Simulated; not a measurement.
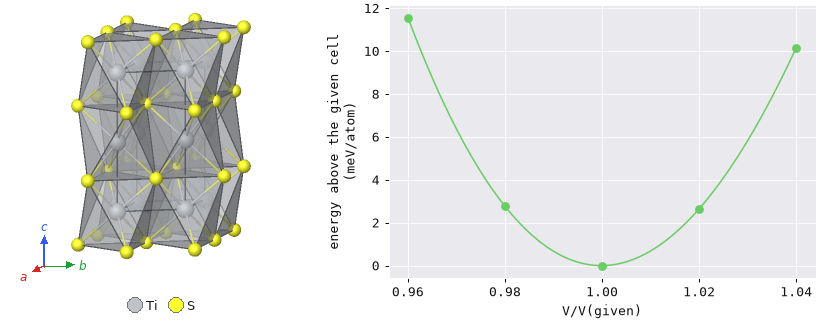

Plotted: energy above the given cell against V/V(given) for TiS, space group P6_3/mmc (No. 194) (cell built by us, not taken from a database). The conventional cell is drawn beside the plot.

The given structure:
```xyz
4
Lattice="3.2048 0.0000 0.0000 -1.6024 2.7754 0.0000 0.0000 0.0000 6.4127" Properties=species:S:1:pos:R:3 pbc="T T T"
Ti    0.0000    0.0000    0.0000
Ti    0.0000    0.0000    3.2063
S     0.0000    1.8503    1.6032
S     1.6024    0.9251    4.8095
```

Method: plane-wave density functional theory, PAW datasets, Gaussian smearing 0.05 eV: equation of state, the given cell scaled in volume with shape and atoms relaxed at each volume (as far as symmetry leaves them free); third-order Birch-Murnaghan fit. Level: PBEsol, collinear spin. The state reached is without moments.

PAW set soft_2; wave cutoff 420 eV; k mesh 12×12×6; symmetry use detected.

V(given) is 14.26 Å³/atom.

This calculation gives: equilibrium volume 14.26 Å³/atom and bulk modulus 152 GPa.

Now S is replaced by Se on all its sites, which gives TiSe in the same structure. The second calculation uses k mesh 10×10×6. Predict the effect.

The equilibrium volume rises from 14.26 to 16.48 Å³/atom (+16 %) and the bulk modulus falls from 152 to 123 GPa (−19 %).

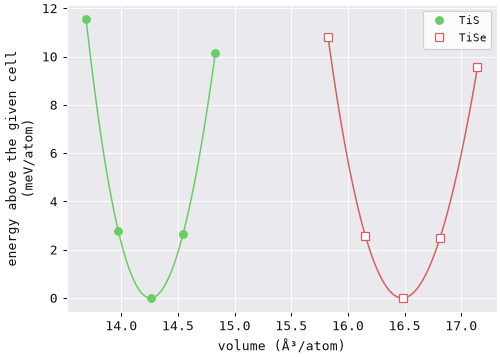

The two results together.

For both, limits of the calculation: not tested for a lower state; in some of the runs the starting moments died away.

V0 and the bulk modulus come from third-order Birch–Murnaghan fits.

Timing: 10 of the runs behind this (inputs of 4 atoms) needed 18 to 41 s of wall time each (median 25 s), on 4 threads (processor not recorded). The program was a development build.
